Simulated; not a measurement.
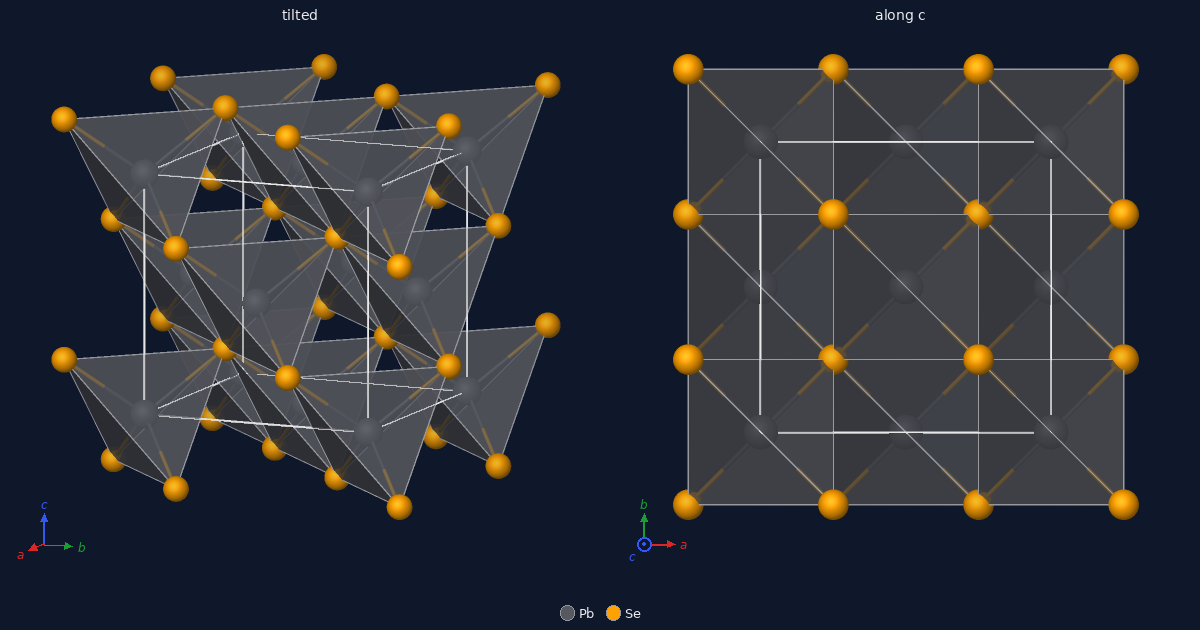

Drawn in the polyhedral manner and seen slightly off an axis and along the c axis. Thin lines show the conventional unit cell, with boundary atoms drawn in all their periodic places. Some neighbours outside the box are added.

PbSe, space group F-43m (No. 216), a = 6.52 Å, b = 6.52 Å, c = 6.52 Å, α = 90.00°, β = 90.00°, γ = 90.00°.

The calculation used DFT, PBE, plane waves, PAW, with wavefunction cutoff 420 eV, k-points about 0.28 Å⁻¹ apart, Fermi-Dirac smearing of 0.02 eV, no spin polarisation.

**Is the electronic structure metallic or gapped?**

A semiconductor at this level, with a gap of 0.19 eV, indirect; the smallest direct gap is 0.93 eV.

**Would the cell expand or shrink if it could?**

The computed pressure is 7.5 GPa (compressed: it would expand).

The structure was taken from a structure type filled with these elements by a generator (whether the compound takes this form wasn't checked). The cell was then strained or its atoms displaced on purpose. The program was used for an electronic-structure calculation on it.

At this level of theory the cell isn't at rest (compressed, at 7 GPa), so its distances can differ from those at equilibrium, the more so the softer the solid.

The PBE single point behind this (2 atoms in its input) took 1.3 s of wall time on 4 threads of Arm Neoverse V1. The command was `dft run input.yaml --threads 4 --pin off --max-ram 3686MiB --backend cpu --events-out ev --progress --plain --runs-dir out`. The host was shared with other jobs. The program was a development build.
